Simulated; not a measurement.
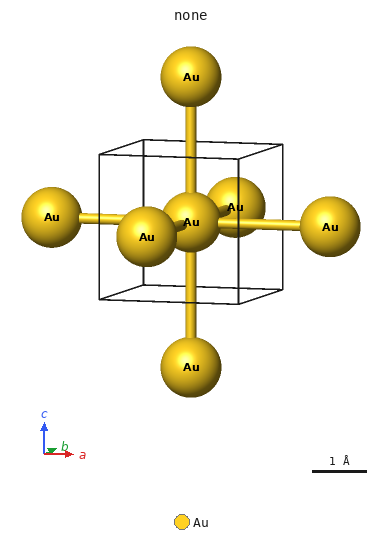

Crystalline Au (a generated structure, set up in Pm-3m), relaxed (cell and atoms) with several dispersion corrections. The picture shows the result with none. The picture is a ball-and-stick view of the cell of the calculation, seen slightly off an axis.

Computed with an electronic-structure code: PBE, built-in PAW. (plane-wave cutoff 420 eV; k-point mesh 10 × 10 × 10; occupations fermi-dirac; smearing width 0.05 eV; no spin polarisation; cell and atoms relaxed; force threshold 0.01 eV/Å)

```tsv
dispersion correction	volume (Å³/atom)	a (Å)
none	20.806	2.750
D4	20.029	2.716
D3(BJ)-ATM	?	?
D3(BJ)	19.987	2.714
```

One row is withheld. What does the calculation give there?

Answer. With D3(BJ)-ATM the volume falls between D4 (20.029) and none (20.806). The calculation gives 20.157 Å³/atom (a = 2.721 Å). In order of volume: D3(BJ) < D4 < D3(BJ)-ATM < none; the spread is 4.1 %.

Each member starts from this one structure; whether another phase lies lower wasn't checked.

Run times: 4 timed runs behind this took 1.4 to 1.9 s of wall time each, on 2 threads of Intel Xeon 6975P-C (Granite Rapids). Among them: PBE cell relaxation, 1.4 s; PBE+D3(BJ) cell relaxation, 1.8 s; PBE+D4 cell relaxation, 1.9 s. This isn't a like-for-like benchmark. The hosts were shared, and the program was a development build.
